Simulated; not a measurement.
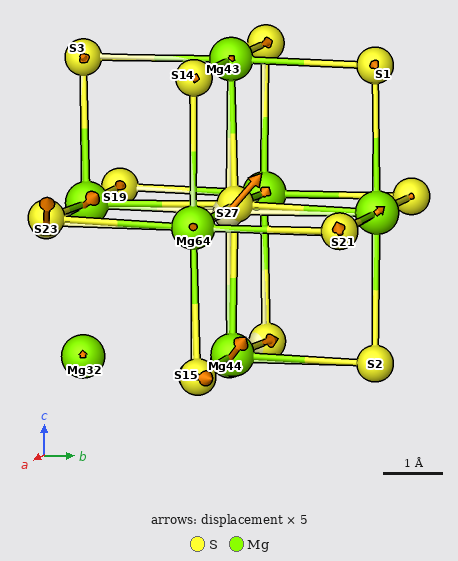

This is a relaxation of a defect cell of composition S31Mg33 (cell charge −2). The starting structure is drawn faded, the final one solid; orange arrows show the displacements, 5 times their true length.

Style: ball-and-stick. Shown: the atoms within 4.2 Å of the atom that moves most (axes of the cell of the calculation (origin shifted)), slightly off an axis.

All numbers below come from DFT, PBEsol, PAW, plane waves. Settings: plane-wave cutoff 420 eV; k-point mesh 1 × 1 × 1; mesh shifted by (0.25, 0.25, 0.25); collinear spin; atoms relaxed in a fixed cell; force threshold 0.03 eV/Å; at most 80 steps.

Q: What happened in the run?

A: The energy falls by 0.812 eV per cell of the calculation in 3 geometry steps. Largest force component: 0.94 eV/Å at the start, 0.021 eV/Å at the end. The atom that moves furthest is an S atom (0.18 Å roughly along [0 1 1]). By element the largest moves are S 0.18 Å, Mg 0.16 Å. The cell stays as it was. Near-neighbour distances that change, for instance: Mg–S 2.548 → 2.695 Å, Mg–S 2.640 → 2.517 Å, Mg–S 2.574 → 2.695 Å, Mg–Mg 2.585 → 2.673 Å. Bond angles that change, for instance: Mg–S–Mg 179.6° → 172.9°, Mg–S–Mg 91.5° → 86.3°, Mg–S–Mg 88.5° → 93.4°.

Limits of the set-up: the cell is charged, on a uniform background, and energies carry no finite-size correction.

The PBEsol relaxation behind this (64 atoms in its input) took 4.4 s on one NVIDIA GB200 GPU, with 8 threads of Arm Neoverse V2. Launch command: `dft run in.yaml --threads 8 --pin off --max-ram 118750MiB --runs-dir r --events-out ev --progress --plain --backend cuda --devices 0, --max-vram 170GiB`. The host was shared, so the time is rough. The program was a development build.
